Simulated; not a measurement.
System: CsCl-type KH, space group Pm-3m (No. 221), 2 atoms in the cell, relaxed with r2SCAN.

```xyz
2
Lattice="3.3644 0.0000 0.0000 0.0000 3.3644 0.0000 0.0000 0.0000 3.3644" Properties=species:S:1:pos:R:3 pbc="T T T"
K     0.0000    0.0000    0.0000
H     1.6822    1.6822    1.6822
```

Level of theory: PBE, built-in PAW set, no spin polarisation, no spin-orbit coupling, 8×8×8 k mesh, 420 eV cutoff, Fermi-Dirac smearing of 0.02 eV.

What will the density of states look like?

There is a gap; over the k points computed it is 2.25 eV (indirect; the smallest direct gap on the k mesh is 3.65 eV). Within the window shown, the tallest peak of the filled states lies 1.6 eV under the valence-band top, at about 1.8 states per eV and cell.

LDA, GGA and most meta-GGA functionals understate gaps. The usual form of KH is rocksalt.

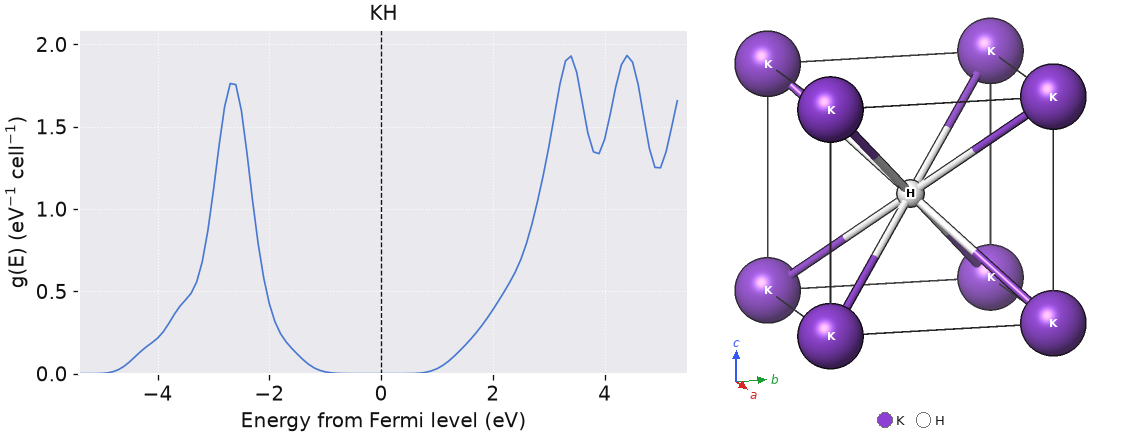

Density of states, beside the structure. Energies are counted from the Fermi level. The DOS curve is built from the levels of the k mesh with Gaussians 0.55 eV wide, which also blur the band edges; ripples of that width can come from the mesh.

The PBE band structure behind this (2 atoms in its input) took 1.6 s on 2 threads of Intel Xeon at 2.5 GHz (Skylake/Cascade Lake). Launch command: `dft run input.yaml --threads 2 --pin off --max-ram 2211MiB --backend cpu --events-out ev --progress --plain --runs-dir out`. The host was shared, so the time is rough. The program was a development build.
